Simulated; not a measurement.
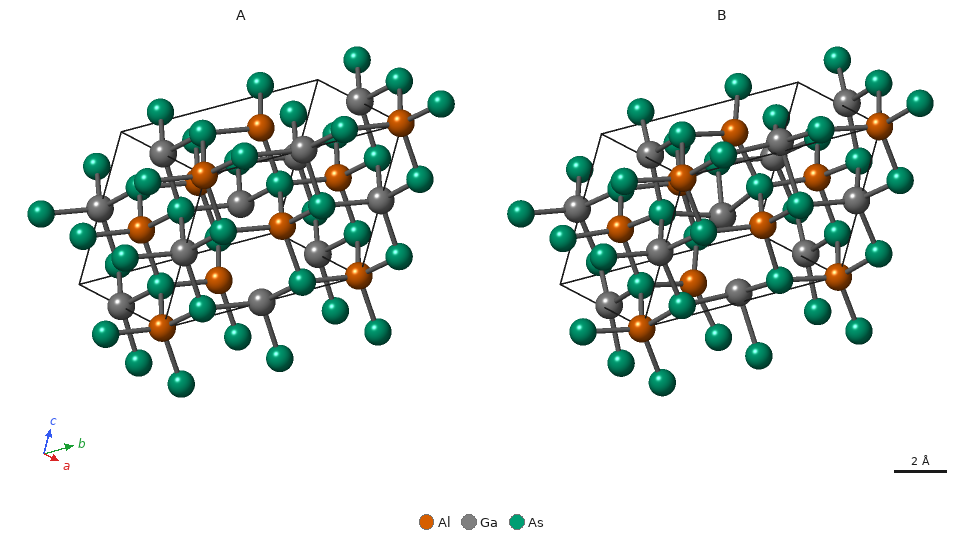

Two geometries of a crystal of Al4Ga4As7 (a generated structure, set up in P1) (coarse preliminary run), drawn at one scale. One is the start of a relaxation, the other its converged end. The picture is a ball-and-stick view of the cell of the calculation, reduced to other axes (origin shifted), seen slightly off an axis. Lengths and directions refer to the drawn axes.

All numbers below come from an electronic-structure code, DFT r2SCAN, scalar-relativistic, plane waves, PAW. (plane-wave cutoff 500 eV; k-point mesh 2 × 2 × 2; occupations gaussian; smearing width 0.1 eV; mesh shifted by (0.5, 0.5, 0.5); no spin polarisation; cell and atoms relaxed; force threshold 0.04 eV/Å; at most 50 steps)

### Which one is relaxed?

Structure B is the relaxed one. Case: 1 of 8 As atoms taken out at random. The largest moves relative to the cell, 0.45 Å, are those of Ga atoms. Largest moves by element: Ga 0.45 Å, Al 0.37 Å, As 0.23 Å. The volume changes by −2.0 %, with a 8.023 → 7.928 Å (−1.2 %), b 8.023 → 8.003 Å (−0.2 %), c 8.023 → 7.927 Å (−1.2 %), α 60.0° → 60.5°, β 60.0° → 59.8°, γ 60.0° → 60.5°. Among the contacts that change: As–Ga 2.439 → 2.601 Å, As–Ga 2.413 → 2.559 Å, As–Ga 2.503 → 2.601 Å, As–Ga 2.468 → 2.560 Å. Bond angles that change, for instance: Ga–As–Ga 109.1° → 133.9°, Al–As–Ga 108.1° → 89.8°, As–Ga–As 110.9° → 95.7°. The space group (tolerance 0.01 Å) goes from P1 (No. 1) to Cm (No. 8). Over 8 accepted moves (11 points after the start) the energy falls by 0.452 eV per cell of the calculation. Largest force component: 0.83 eV/Å at the start, 0.038 eV/Å at the end. The pressure goes from −0.55 to 0.04 GPa. The line search rejected the trial steps at points 6, 8 of the run, counted from 0. At 1 point the geometry stayed and the basis and grid were re-selected for the new cell (energy shift of 0.9 meV per cell of the calculation at most each time). The run took 78 s on 4 threads of AMD EPYC 9R45 96-Core Processor (Zen 5), on a shared host, peak memory 1.9 GiB.

Limits of the set-up: the k-point mesh may be coarse for a cell with partly filled bands.
